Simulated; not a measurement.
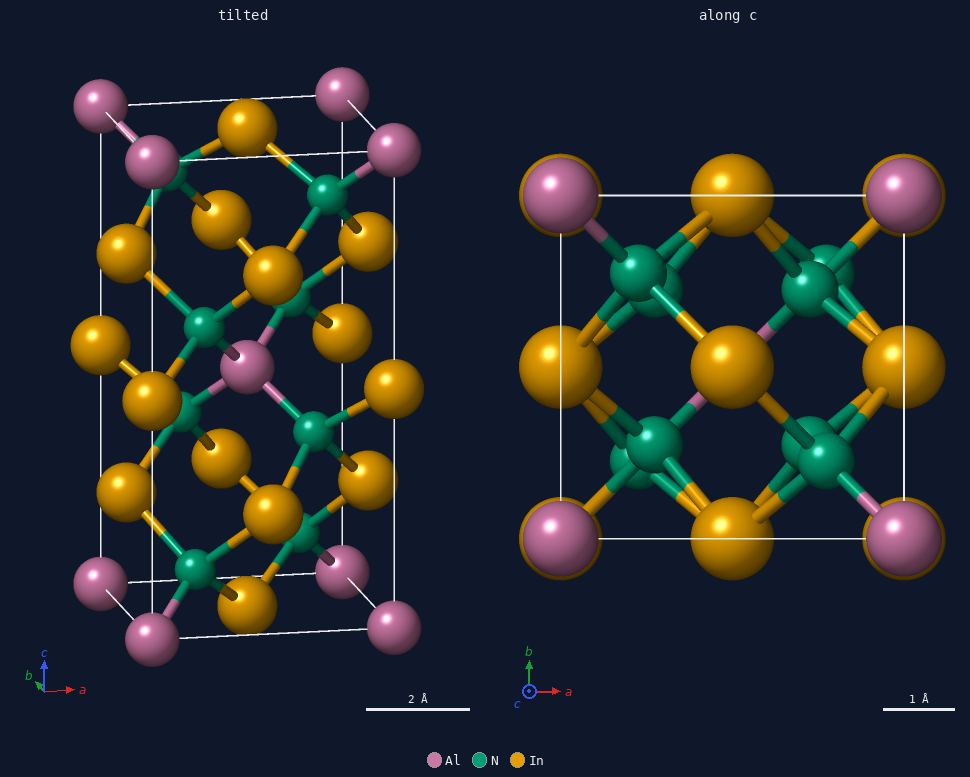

View slightly off an axis and along the c axis, drawn as a ball-and-stick model. The wireframe shows the conventional unit cell.

AlIn$_{3}$N$_{4}$, space group I-42m (No. 121), a = 4.84 Å, b = 4.84 Å, c = 9.61 Å, α = 90.00°, β = 90.00°, γ = 90.00°.

Level of theory and settings: unnamed code, difference of finished runs, DFT, PBE0, plane waves, PAW, plane waves up to 420 eV.

How large a gap does the method give, if there is one?

Answer. A semiconductor at this level, with a gap of 2.12 eV.

Its origin is a structure type filled with these elements by a generator (whether the compound takes this form wasn't checked). Earlier steps of the study may have refined or changed the cell and positions. It was the input of a calculation with the program.
